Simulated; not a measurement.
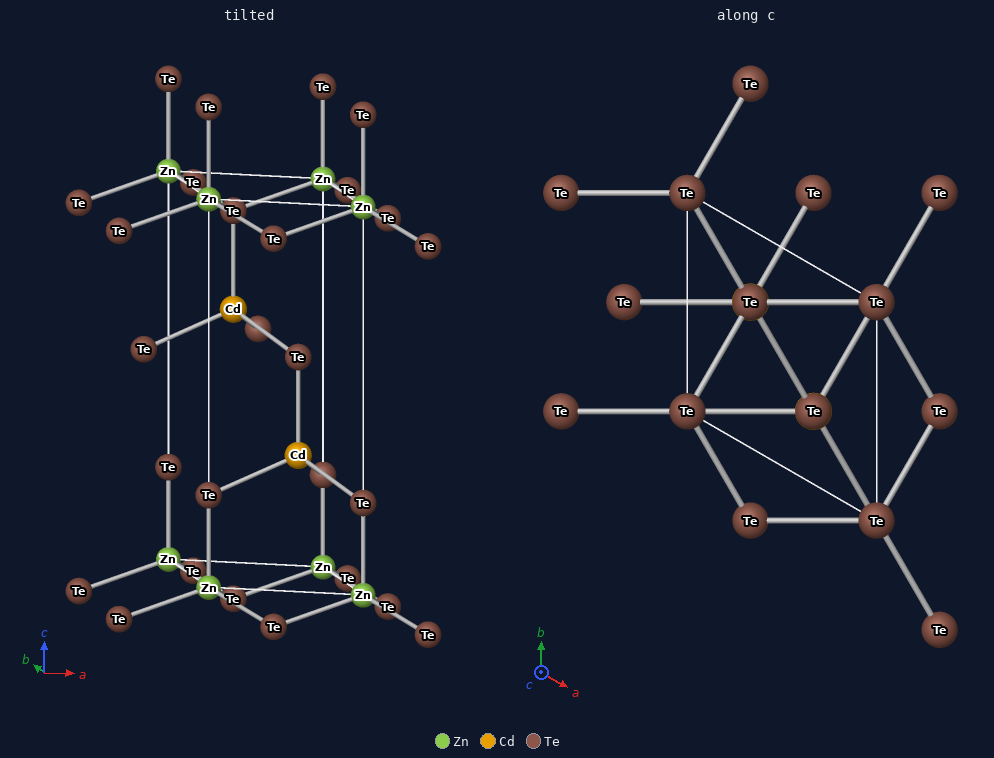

The image is a ball-and-stick drawing of a crystal, viewed slightly off an axis and along the c axis. The frame is the conventional unit cell; atoms at its boundary are shown with their periodic copies. Some atoms of the next cells are drawn as well. Cell: a = 4.57 Å, b = 4.57 Å, c = 11.26 Å, α = 90.00°, β = 90.00°, γ = 120.00°.

The cell started as a structure type filled with these elements by a generator (whether the compound takes this form wasn't checked). Earlier steps of the study, as a rule a relaxation of our own, may have changed the cell and positions, so they can lie some per cent off the listed ones. It went into a calculation with the program.

**State composition, symmetry and coordination.**

The material is ZnCd₂Te₃. The lattice is primitive hexagonal and the space group P3m1 (No. 156). With Z = 1, the cell contains 1 Zn, 2 Cd, 3 Te. The neighbours of Zn are four Te in a tetrahedral arrangement at about 2.7 to 2.8 Å. Cd is surrounded by four Te in a tetrahedral arrangement at about 2.8 Å. Te takes three kinds of site: 1b with three Zn and one Cd in a tetrahedral arrangement (about 2.8 Å to Zn, 2.9 Å to Cd); 1c with four Cd in a tetrahedral arrangement at about 2.8 Å; 1a with three Cd and one Zn in a tetrahedral arrangement (about 2.8 Å to Cd, 2.7 Å to Zn). The bonds build a three-dimensional framework.

Calculation details: DFT PBE, scalar-relativistic, plane waves, PAW; plane waves up to 420 eV, a 12×12×4 k-point grid, Gaussian smearing of 0.02 eV, no spin polarisation.

**Is it conducting or gapped at this level?**

A semiconductor at this level, with a gap of 0.58 eV, direct.

**How charged are the atoms, by the Bader scheme?**

Zn +0.54 e; Cd +0.51 e; Te -0.52 e.

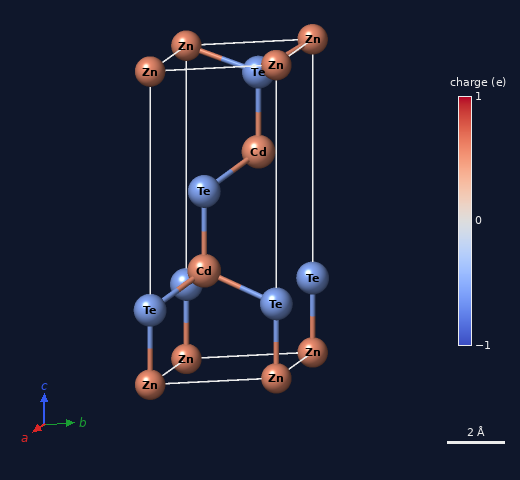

The atoms coloured by those charges. The run's cell of 6 atoms is drawn.

**Is this an equilibrium geometry for the method given?**

Yes. All forces vanish to within 0.01 eV/Å. The pressure is 0.0 GPa, close to zero.

The PBE single point behind this (6 atoms in its input) took 12 min (wall time) on one thread of Intel Xeon at 2.5 GHz (Skylake/Cascade Lake), with a peak memory of 1.6 GiB. The command was `dft run input.yaml --threads 1 --pin off --max-ram 2560MiB --backend cpu --events-out ev --progress --plain --runs-dir out`. The host was shared, and the program was a development build.
